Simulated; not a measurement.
Ir (R-3m, No. 166): coordinates from a relaxation with DFT PBE, scalar-relativistic, plane waves, PAW; the starting structure was generated, so it need not be a known form of this composition.

```
CELL_PARAMETERS angstrom
7.08171 0.00000 0.00000
-3.54085 6.13294 0.00000
0.00000 0.00000 16.70028
ATOMIC_POSITIONS crystal
Ir 0.11768 0.88232 0.89450
Ir 0.11768 0.23536 0.89450
Ir 0.76464 0.88232 0.89450
Ir 0.54898 0.45102 0.43883
Ir 0.90203 0.45102 0.43883
Ir 0.54898 0.09797 0.43883
Ir 0.21410 0.78590 0.02673
Ir 0.21410 0.42820 0.02673
Ir 0.57180 0.78590 0.02673
Ir 0.45257 0.54743 0.30660
Ir 0.09487 0.54743 0.30660
Ir 0.45257 0.90513 0.30660
Ir 0.78435 0.21565 0.22783
Ir 0.78435 0.56870 0.22783
Ir 0.43130 0.21565 0.22783
Ir 0.21565 0.78435 0.77217
Ir 0.56870 0.78435 0.77217
Ir 0.21565 0.43130 0.77217
Ir 0.88077 0.11923 0.36007
Ir 0.88077 0.76154 0.36007
Ir 0.23846 0.11923 0.36007
Ir 0.11923 0.88077 0.63993
Ir 0.76154 0.88077 0.63993
Ir 0.11923 0.23846 0.63993
Ir 0.45102 0.54898 0.56117
Ir 0.45102 0.90203 0.56117
Ir 0.09797 0.54898 0.56117
Ir 0.88232 0.11768 0.10550
Ir 0.23536 0.11768 0.10550
Ir 0.88232 0.76464 0.10550
Ir 0.54743 0.45257 0.69340
Ir 0.54743 0.09487 0.69340
Ir 0.90513 0.45257 0.69340
Ir 0.78590 0.21410 0.97327
Ir 0.42820 0.21410 0.97327
Ir 0.78590 0.57180 0.97327
```

Question: What will a Z-contrast image along [100] show? Simulated incoherent Z contrast: every atom adds Z^1.7 spread by a probe of 0.67 Å full width; channelling and multiple scattering are left out. Shot noise was added.

Answer: The columns repeat on an oblique net of 5.93 × 6.13 Å with an angle of 110° (plane group p2). The brightest columns hold 2 Ir per repeat; in falling brightness follow 1 Ir (about 50 %). Brightness is counted from the darkest point of the image. The shortest distance between visible columns is 1.25 Å in projection (between Ir columns). Along the beam the structure repeats every 7.08 Å (by the cell; the image doesn't show it).

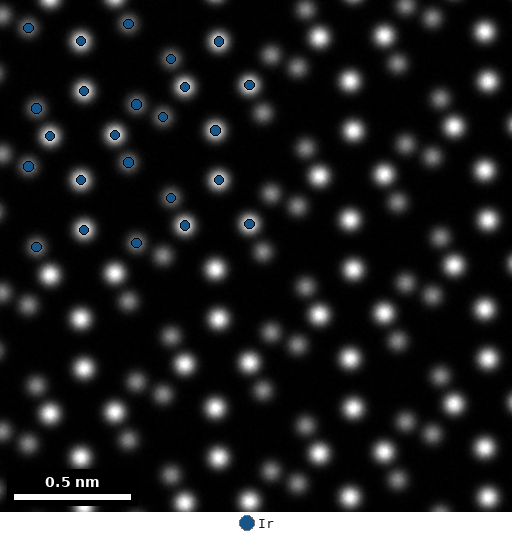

The simulated image, with the columns of the model marked in one corner.

Timing: the PBE cell relaxation behind this (12 atoms in its input) took 4.3 min on 4 threads (processor not recorded). The program was a development build.
